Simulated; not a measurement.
Consider In5GaAs6.

Input

```
crystal:
  lattice:
    - [4.3185719, 0.0, 0.0]
    - [0.0, 4.3185719, 0.0]
    - [0.0, 0.0, 18.3889844]
  atoms:
    - { symbol: In, position: [0.5, 0.5, 0.159178] }
    - { symbol: In, position: [0.0, 0.0, 0.329547] }
    - { symbol: In, position: [0.5, 0.5, 0.5] }
    - { symbol: In, position: [0.0, 0.0, 0.670453] }
    - { symbol: In, position: [0.5, 0.5, 0.840822] }
    - { symbol: Ga, position: [0.0, 0.0, 0.0] }
    - { symbol: As, position: [0.5, 0.0, 0.244342] }
    - { symbol: As, position: [0.0, 0.5, 0.414769] }
    - { symbol: As, position: [0.5, 0.0, 0.585231] }
    - { symbol: As, position: [0.0, 0.5, 0.755658] }
    - { symbol: As, position: [0.5, 0.0, 0.926518] }
    - { symbol: As, position: [0.0, 0.5, 0.073482] }
basis:
  ecutwfc: 420
kpoints:
  mp_grid: { grid: [10, 10, 2] }
  band_path:
    path:
      - [[0.0, 0.0, 0.0], [0.0, 0.5, 0.0], [0.5, 0.5, 0.0], [0.0, 0.0, 0.0], [0.0, 0.0, 0.5], [0.0, 0.5, 0.5], [0.5, 0.5, 0.5], [0.0, 0.0, 0.5]]
      - [[0.0, 0.5, 0.0], [0.0, 0.5, 0.5]]
      - [[0.5, 0.5, 0.0], [0.5, 0.5, 0.5]]
    npoints: 10
hamiltonian:
  xc: pbe
scf:
  occupations: { method: gaussian, width: 0.1 }
  n_extra_bands: 30
output:
  forces: true
  stress: true
  eigenvalues: true
  populations: true
  dos: { projected: true, de: 0.02, nscf_kmesh: { grid: [12, 12, 3] } }
  bader: false
  write_density: true
  write_potential: true
  elf: true
  volumetric_format: npy
```

Command:

```sh
dft run input.yaml --threads 4 --pin off --max-ram 8192MiB --backend cpu --events-out ev --progress --plain --runs-dir out
```

Below, planes, directions and counts refer to the conventional cell (a = 4.32 Å, b = 4.32 Å, c = 18.39 Å, α = 90.00°, β = 90.00°, γ = 90.00°).

Space group P-4m2; a structure generated by program, which may or may not match a known phase.

Method: DFT PBE, scalar-relativistic, plane waves, PAW.

Q: What can the converged valence pseudo-density and electron localisation function tell about the bonding?

A: Ga–As (2.55 Å): the density is about 0.42 e/Å³ at the midpoint; the ELF peaks at about 0.80 between the atoms.
In–As (2.67 Å): the density is about 0.39 e/Å³ at the midpoint; the ELF peaks at about 0.75 between the atoms.

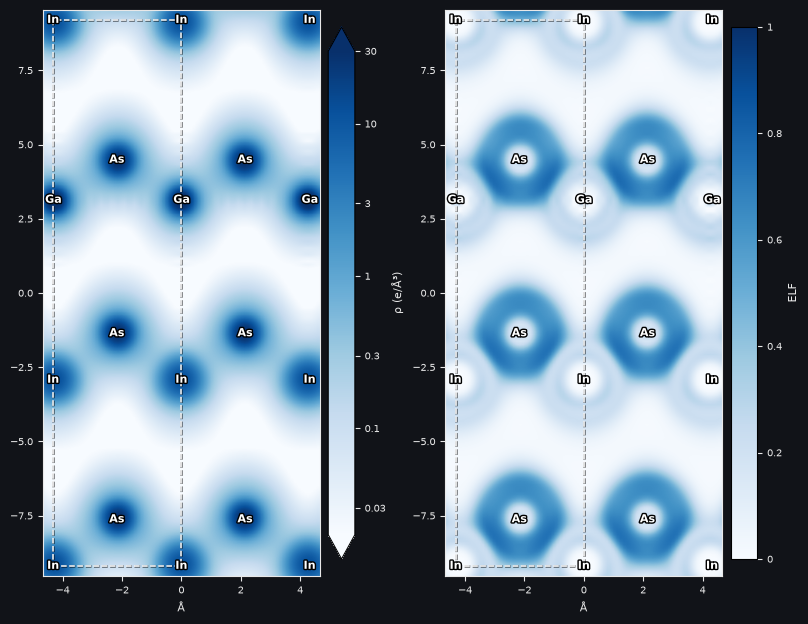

Computed valence pseudo-density and electron localisation function on the (100) plane of the conventional cell, in this order. 

Core electrons are frozen (PAW), and the valence fields are smoothed inside the atomic spheres.

Cost: the PBE single point behind this (12 atoms in its input) took 85 s on 4 threads of Intel Xeon 6975P-C (Granite Rapids), with a peak memory of 2.9 GiB. The host was shared with other jobs. The program was a development build.
